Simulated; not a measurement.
Run report: WSe$_{2}$, geometry relaxation (part 3 of 3)

The same run, continued: WSe$_{2}$ (P6mm, 6 atoms in the cell); DFT PBE, scalar-relativistic, plane waves, PAW, no spin polarisation; cutoff 420 eV, 12×12×6 k-mesh, Gaussian smearing of 0.1 eV. The structure was made by a generator, so it may or may not be a known phase.

Geometry of the input (Å; fractional positions):
```
5.1757  0.0000  0.0000
-2.5879  4.4823  0.0000
0.0000  0.0000  8.2962
W  0.3333  0.6667  0.9645
W  0.6667  0.3333  0.9645
Se 0.0000  0.0000  0.8589
Se 0.5000  0.0000  0.2142
Se 0.0000  0.5000  0.2142
Se 0.5000  0.5000  0.2142
```

### Trajectory as extended XYZ, continued
```
6
Lattice="5.3377 0.0000 0.0000 -2.6689 4.6226 0.0000 0.0000 0.0000 7.9481" Properties=species:S:1:pos:R:3:forces:R:3 step=7 energy=-42640.77460 pressure_GPa=0.01 accepted=F
W     0.0000    3.0817    7.6790    0.0000   0.0000  -0.1144
W     2.6689    1.5409    7.6790    0.0000   0.0000  -0.1144
Se    0.0000    0.0000    6.8789    0.0000   0.0000  -0.0034
Se    2.6689    0.0000    1.6764    0.0000   0.0000   0.0774
Se   -1.3344    2.3113    1.6764    0.0000   0.0000   0.0774
Se    1.3344    2.3113    1.6764    0.0000   0.0000   0.0774
6
Lattice="5.3170 0.0000 0.0000 -2.6585 4.6047 0.0000 0.0000 0.0000 7.9891" Properties=species:S:1:pos:R:3:forces:R:3 step=8 energy=-42640.77671 pressure_GPa=-0.03
W     0.0000    3.0698    7.7154    0.0000   0.0000   0.0008
W     2.6585    1.5349    7.7154    0.0000   0.0000   0.0008
Se    0.0000    0.0000    6.9110    0.0000   0.0000   0.0005
Se    2.6585    0.0000    1.6882    0.0000   0.0000  -0.0007
Se   -1.3293    2.3023    1.6882    0.0000   0.0000  -0.0007
Se    1.3293    2.3023    1.6882    0.0000   0.0000  -0.0007
6
Lattice="5.3180 0.0000 0.0000 -2.6590 4.6055 0.0000 0.0000 0.0000 7.8854" Properties=species:S:1:pos:R:3:forces:R:3 step=9 energy=-42640.77806 pressure_GPa=-0.01
W     0.0000    3.0704    7.6045    0.0000   0.0000  -0.0082
W     2.6590    1.5352    7.6045    0.0000   0.0000  -0.0082
Se    0.0000    0.0000    6.8020    0.0000   0.0000  -0.0045
Se    2.6590    0.0000    1.6799    0.0000   0.0000   0.0069
Se   -1.3295    2.3028    1.6799    0.0000   0.0000   0.0069
Se    1.3295    2.3028    1.6799    0.0000   0.0000   0.0069
6
Lattice="5.3164 0.0000 0.0000 -2.6582 4.6041 0.0000 0.0000 0.0000 7.7337" Properties=species:S:1:pos:R:3:forces:R:3 step=10 energy=-42640.78014 pressure_GPa=0.03
W     0.0000    3.0694    7.4422    0.0000   0.0000  -0.0239
W     2.6582    1.5347    7.4422    0.0000   0.0000  -0.0239
Se    0.0000    0.0000    6.6385    0.0000   0.0000  -0.0052
Se    2.6582    0.0000    1.6692    0.0000   0.0000   0.0176
Se   -1.3291    2.3021    1.6692    0.0000   0.0000   0.0176
Se    1.3291    2.3021    1.6692    0.0000   0.0000   0.0176
6
Lattice="5.3160 0.0000 0.0000 -2.6580 4.6038 0.0000 0.0000 0.0000 7.5062" Properties=species:S:1:pos:R:3:forces:R:3 step=11 energy=-42640.78332 pressure_GPa=0.06
W     0.0000    3.0692    7.1978    0.0000   0.0000  -0.0315
W     2.6580    1.5346    7.1978    0.0000   0.0000  -0.0315
Se    0.0000    0.0000    6.3983    0.0000   0.0000  -0.0167
Se    2.6580    0.0000    1.6520    0.0000   0.0000   0.0266
Se   -1.3290    2.3019    1.6520    0.0000   0.0000   0.0266
Se    1.3290    2.3019    1.6520    0.0000   0.0000   0.0266
6
Lattice="5.3144 0.0000 0.0000 -2.6572 4.6024 0.0000 0.0000 0.0000 7.1648" Properties=species:S:1:pos:R:3:forces:R:3 step=12 energy=-42640.78792 pressure_GPa=0.22
W     0.0000    3.0682    6.8347    0.0000   0.0000  -0.1073
W     2.6572    1.5341    6.8347    0.0000   0.0000  -0.1073
Se    0.0000    0.0000    6.0291    0.0000   0.0000  -0.0116
Se    2.6572    0.0000    1.6268    0.0000   0.0000   0.0754
Se   -1.3286    2.3012    1.6268    0.0000   0.0000   0.0754
Se    1.3286    2.3012    1.6268    0.0000   0.0000   0.0754
6
Lattice="5.3132 0.0000 0.0000 -2.6566 4.6013 0.0000 0.0000 0.0000 6.7680" Properties=species:S:1:pos:R:3:forces:R:3 step=13 energy=-42640.79276 pressure_GPa=0.40
W     0.0000    3.0676    6.4101    0.0000   0.0000  -0.1878
W     2.6566    1.5338    6.4101    0.0000   0.0000  -0.1878
Se    0.0000    0.0000    5.6089    0.0000   0.0000  -0.0228
Se    2.6566    0.0000    1.5961    0.0000   0.0000   0.1329
Se   -1.3283    2.3007    1.5961    0.0000   0.0000   0.1329
Se    1.3283    2.3007    1.5961    0.0000   0.0000   0.1329
6
Lattice="5.2682 0.0000 0.0000 -2.6341 4.5624 0.0000 0.0000 0.0000 6.3710" Properties=species:S:1:pos:R:3:forces:R:3 step=14 energy=-42640.80318 pressure_GPa=1.06
W     0.0000    3.0416    5.9759    0.0000   0.0000  -0.3882
W     2.6341    1.5208    5.9759    0.0000   0.0000  -0.3882
Se    0.0000    0.0000    5.1692    0.0000   0.0000  -0.0398
Se    2.6341    0.0000    1.5783    0.0000   0.0000   0.2719
Se   -1.3171    2.2812    1.5783    0.0000   0.0000   0.2719
Se    1.3171    2.2812    1.5783    0.0000   0.0000   0.2719
6
Lattice="5.2659 0.0000 0.0000 -2.6330 4.5604 0.0000 0.0000 0.0000 6.0099" Properties=species:S:1:pos:R:3:forces:R:3 step=15 energy=-42640.77404 pressure_GPa=-4.18 accepted=F
W     0.0000    3.0403    5.5097    0.0000   0.0000   0.7727
W     2.6330    1.5201    5.5097    0.0000   0.0000   0.7727
Se    0.0000    0.0000    4.7344    0.0000   0.0000   0.0230
Se    2.6330    0.0000    1.6210    0.0000   0.0000  -0.5227
Se   -1.3165    2.2802    1.6210    0.0000   0.0000  -0.5227
Se    1.3165    2.2802    1.6210    0.0000   0.0000  -0.5227
6
Lattice="5.2407 0.0000 0.0000 -2.6204 4.5386 0.0000 0.0000 0.0000 6.1718" Properties=species:S:1:pos:R:3:forces:R:3 step=16 energy=-42640.84610 pressure_GPa=-0.58
W     0.0000    3.0257    5.7276    0.0000   0.0000  -0.0278
W     2.6204    1.5129    5.7276    0.0000   0.0000  -0.0278
Se    0.0000    0.0000    4.9355    0.0000   0.0000  -0.0577
Se    2.6204    0.0000    1.5939    0.0000   0.0000   0.0378
Se   -1.3102    2.2693    1.5939    0.0000   0.0000   0.0378
Se    1.3102    2.2693    1.5939    0.0000   0.0000   0.0378
6
Lattice="5.1926 0.0000 0.0000 -2.5963 4.4969 0.0000 0.0000 0.0000 6.0014" Properties=species:S:1:pos:R:3:forces:R:3 step=17 energy=-42640.86813 pressure_GPa=0.14
W     0.0000    2.9979    5.5331    0.0000   0.0000  -0.0424
W     2.5963    1.4990    5.5331    0.0000   0.0000  -0.0424
Se    0.0000    0.0000    4.7287    0.0000   0.0000  -0.0373
Se    2.5963    0.0000    1.5976    0.0000   0.0000   0.0406
Se   -1.2981    2.2484    1.5976    0.0000   0.0000   0.0406
Se    1.2981    2.2484    1.5976    0.0000   0.0000   0.0406
6
Lattice="5.2060 0.0000 0.0000 -2.6030 4.5085 0.0000 0.0000 0.0000 5.7050" Properties=species:S:1:pos:R:3:forces:R:3 step=18 energy=-42640.86765 pressure_GPa=0.42 accepted=F
W     0.0000    3.0057    5.2149    0.0000   0.0000  -0.0737
W     2.6030    1.5028    5.2149    0.0000   0.0000  -0.0737
Se    0.0000    0.0000    4.4324    0.0000   0.0000   0.0543
Se    2.6030    0.0000    1.5697    0.0000   0.0000   0.0310
Se   -1.3015    2.2543    1.5697    0.0000   0.0000   0.0310
Se    1.3015    2.2543    1.5697    0.0000   0.0000   0.0310
6
Lattice="5.2081 0.0000 0.0000 -2.6041 4.5104 0.0000 0.0000 0.0000 5.8806" Properties=species:S:1:pos:R:3:forces:R:3 step=19 energy=-42640.87153 pressure_GPa=-0.47
W     0.0000    3.0069    5.3981    0.0000   0.0000   0.0798
W     2.6041    1.5035    5.3981    0.0000   0.0000   0.0798
Se    0.0000    0.0000    4.6092    0.0000   0.0000  -0.0052
Se    2.6041    0.0000    1.5893    0.0000   0.0000  -0.0514
Se   -1.3020    2.2552    1.5893    0.0000   0.0000  -0.0514
Se    1.3020    2.2552    1.5893    0.0000   0.0000  -0.0514
6
Lattice="5.2003 0.0000 0.0000 -2.6002 4.5036 0.0000 0.0000 0.0000 5.8505" Properties=species:S:1:pos:R:3:forces:R:3 step=20 energy=-42640.87278 pressure_GPa=0.05
W     0.0000    3.0024    5.3675    0.0000   0.0000  -0.0028
W     2.6002    1.5012    5.3675    0.0000   0.0000  -0.0028
Se    0.0000    0.0000    4.5825    0.0000   0.0000  -0.0141
Se    2.6002    0.0000    1.5842    0.0000   0.0000   0.0066
Se   -1.3001    2.2518    1.5842    0.0000   0.0000   0.0066
Se    1.3001    2.2518    1.5842    0.0000   0.0000   0.0066
6
Lattice="5.2003 0.0000 0.0000 -2.6002 4.5036 0.0000 0.0000 0.0000 5.8517" Properties=species:S:1:pos:R:3:forces:R:3 step=21 energy=-42640.87283 pressure_GPa=-0.00
W     0.0000    3.0024    5.3694    0.0000   0.0000   0.0006
W     2.6002    1.5012    5.3694    0.0000   0.0000   0.0006
Se    0.0000    0.0000    4.5780    0.0000   0.0000  -0.0001
Se    2.6002    0.0000    1.5858    0.0000   0.0000  -0.0004
Se   -1.3001    2.2518    1.5858    0.0000   0.0000  -0.0004
Se    1.3001    2.2518    1.5858    0.0000   0.0000  -0.0004
6
Lattice="5.2003 0.0000 0.0000 -2.6002 4.5036 0.0000 0.0000 0.0000 5.8517" Properties=species:S:1:pos:R:3:forces:R:3 step=22 energy=-42640.87016 pressure_GPa=-0.01
W     0.0000    3.0024    5.3694    0.0000   0.0000  -0.0001
W     2.6002    1.5012    5.3694    0.0000   0.0000  -0.0001
Se    0.0000    0.0000    4.5780    0.0000   0.0000  -0.0002
Se    2.6002    0.0000    1.5858    0.0000   0.0000   0.0001
Se   -1.3001    2.2518    1.5858    0.0000   0.0000   0.0001
Se    1.3001    2.2518    1.5858    0.0000   0.0000   0.0001
```

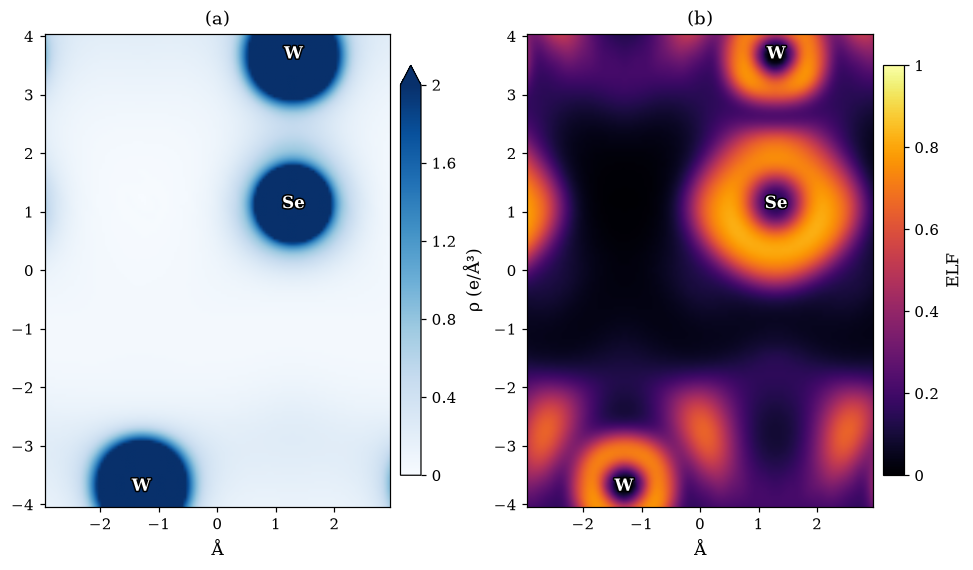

**Figure 1.** (a) valence electron density; (b) electron localisation function on the (011) plane of the conventional cell. W–Se (2.56 Å): ρ at the midpoint is about 0.51 e/Å³; the ELF is about 0.45 at the midpoint. The density dies away to nearly zero in the voids. The strong features right at W lie inside the PAW spheres (semicore, d or f shells) and say nothing about bonding. In a PAW calculation such maps are meaningful between the atoms, not at the nuclei.

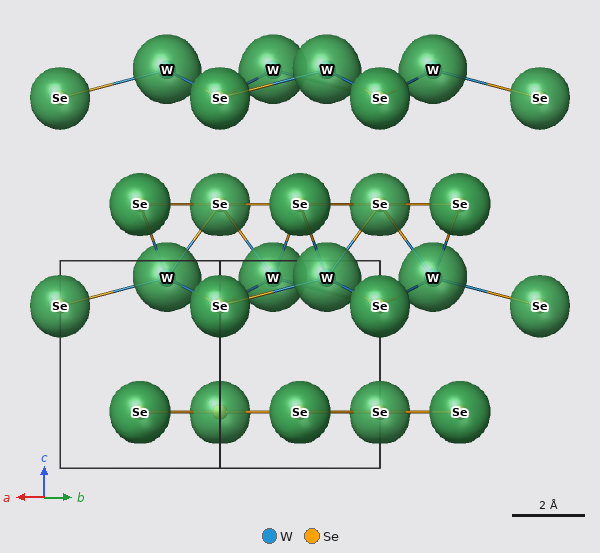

**Figure 2.** Isosurface of the valence electron density at 0.8 e/Å³ (green), seen along [110]. Sticks mark near contacts. The outline is the cell set on symmetry axes. At this value the density breaks into separate islands; it holds about 70 % of the electrons treated as valence (semicore included). It is pinched off along the W–Se (2.56 Å) and Se–Se (2.60 Å) contacts. On the grid the lowest density along these lines, outside the cores, is 0.51 e/Å³ (W–Se, 2.56 Å) and 0.42 e/Å³ (Se–Se, 2.60 Å).

### Summary

```csv
quantity,value
outcome,converged
space group (tolerance 0.01 Å),P6mm (183)
electrons treated,92
free energy,−42640.8702 eV
Fermi energy,11.704 eV
gap on the k-point mesh,none (metallic)
pressure,−0.01 GPa
final volume,137.05 Å³
largest force (length of the vector) at the end,under 0.001 eV/Å
final cell,"a = 5.200 Å, b = 5.200 Å, c = 5.852 Å, α = 90.00°, β = 90.00°, γ = 120.00°"
wall time,22 min
peak memory,0.92 GiB
```

### Notes

Spin–orbit coupling is left out, which matters for W.

Hardware: one thread of AMD EPYC 7R43 (Zen 3). The host was shared, and the program was a development build.
